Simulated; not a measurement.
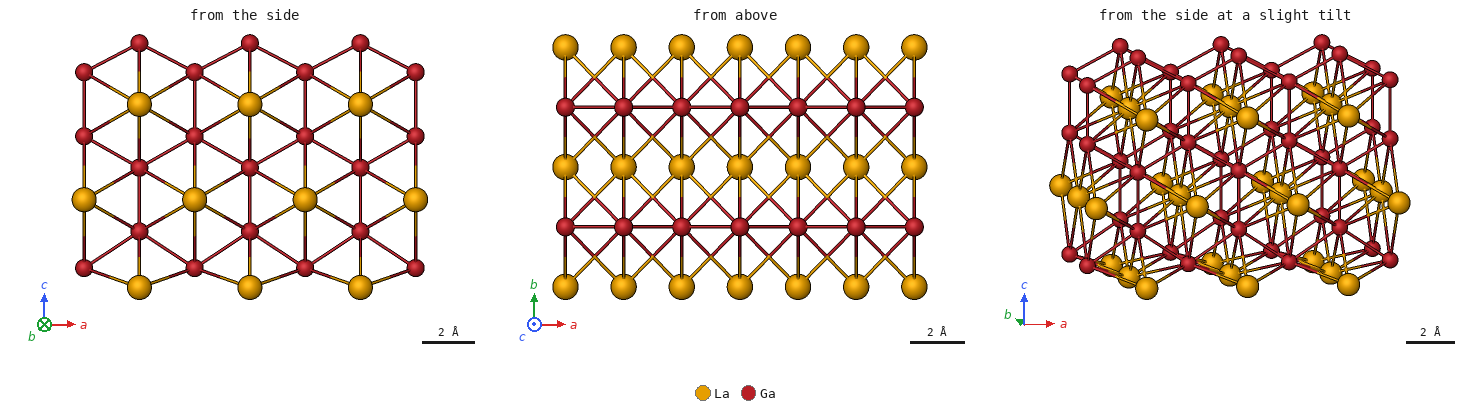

A ball-and-stick picture of a periodic slab, seen from the side, from above and from the side at a slight tilt. The surface normal points up in side views; the vacuum is left out. 3×2 cells are drawn in the plane, with atoms at the edges repeated.

The cell holds 3 La, 6 Ga. The slab was cut from bulk LaGa2 (P6/mmm).

### What is exposed at the top and at the bottom?

The top face ends in Ga, the bottom face in La. The faces differ, so the slab can carry a dipole.

### Give the thickness from the bottom atom to the top atom.

About 10 Å from the lowest to the highest atom.

### Name the atomic layers in order from the top face down.

Nine planes: Ga / Ga / La / Ga / Ga / La / Ga / Ga / La.

### Which crystal face is exposed?

(1 0 0).

Electronic-structure method: unnamed code, DFT PBE, scalar-relativistic, plane waves, PAW. Parameters: E_cut = 420 eV, k-grid 8×8×1, Gaussian smearing of 0.1 eV, no spin polarisation.

### State the work functions.

4.20 eV at the top and 2.36 eV at the bottom.

The structure was taken from a structure type filled with these elements by a generator (whether the compound takes this form wasn't checked); a slab was cut from it. The atoms were relaxed in a fixed cell with DFT PBE, scalar-relativistic, plane waves, PAW.

Timing: the PBE relaxation behind this (9 atoms in its input) took 3.1 min on 4 threads of Arm Neoverse V1, with a peak memory of 1.4 GiB. Command: `dft run input.yaml --threads 4 --pin off --max-ram 10240MiB --backend cpu --events-out ev --progress --plain --runs-dir out`. The host was shared, and the program was a development build.
